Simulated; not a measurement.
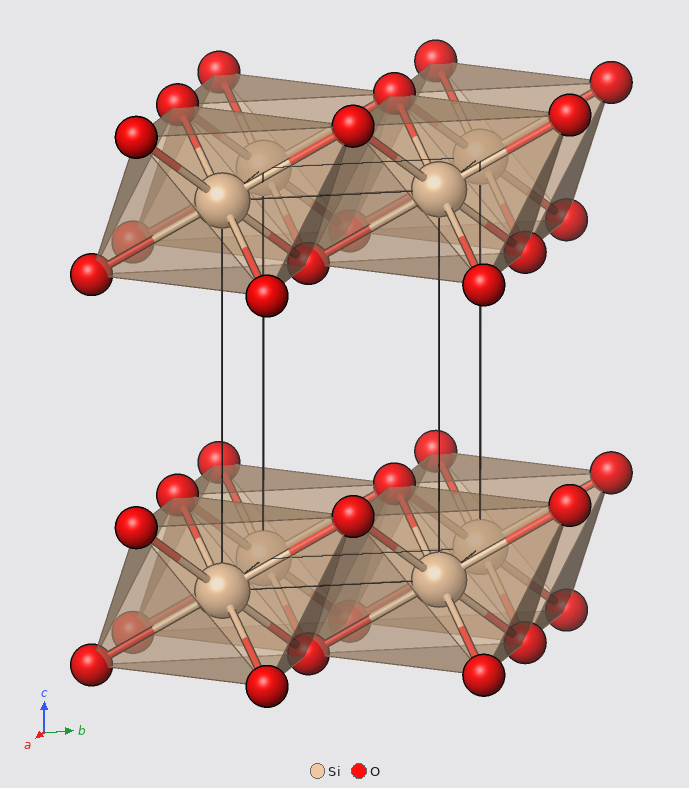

Polyhedral drawing of the structure, looking slightly off an axis. Thin lines show the conventional unit cell, with boundary atoms drawn in all their periodic places. Some atoms of the next cells are drawn as well. Cell: a = 2.69 Å, b = 2.69 Å, c = 4.60 Å, α = 90.00°, β = 90.00°, γ = 120.00°.

The cell started as a structure type filled with these elements by a generator (whether the compound takes this form wasn't checked). Earlier steps of the study may have refined or changed the cell and positions. An electronic-structure calculation with the program was run on it.

Q: Caption:

A: The structure is one of SiO2. It belongs to space group P-3m1 (No. 164) and has a primitive hexagonal lattice. This arrangement goes by the name cadmium iodide (CdI₂, 1T) type. Atoms per cell: 3 (1 Si, 2 O). The polyhedra are SiO6 octahedra; they share edges. Si bonds to six O in a distorted octahedral arrangement at about 1.8 Å. Each O has three Si in a trigonal pyramidal arrangement at about 1.8 Å.

Computed with DFT PBE+D3(BJ), scalar-relativistic, plane waves, PAW. Settings: an energy cutoff of 420 eV, a 12×12×6 mesh of k-points, Gaussian smearing of 0.02 eV, no spin polarisation.

Q: What is the electronic character?

A: An insulator at this level, with a gap of 6.15 eV, indirect.

Q: What charge does Bader's analysis assign to each element?

A: Si +3.24 e; O -1.62 e.

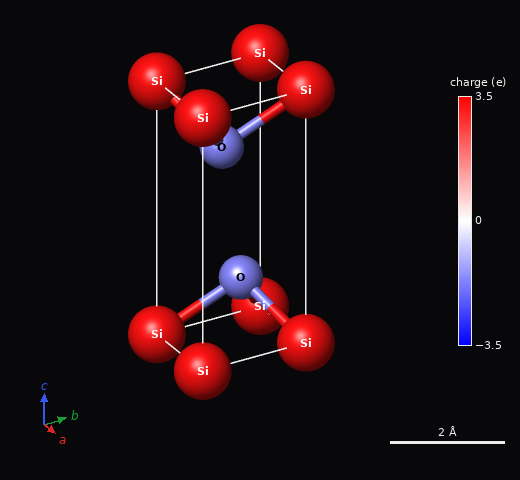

The atoms coloured by those charges. The run's cell of 3 atoms is drawn.

Q: Is the structure in equilibrium?

A: Yes. All forces vanish to within 0.01 eV/Å. The pressure is 0.0 GPa, close to zero.

Time and hardware: the PBE+D3(BJ) single point behind this (3 atoms in its input) took 24 s of wall time on one thread of Intel Xeon 6975P-C (Granite Rapids), with a peak memory of 0.39 GiB. Command: `dft run input.yaml --threads 1 --pin off --max-ram 2560MiB --backend cpu --events-out ev --progress --plain --runs-dir out`. The host was shared with other jobs. The program was a development build.
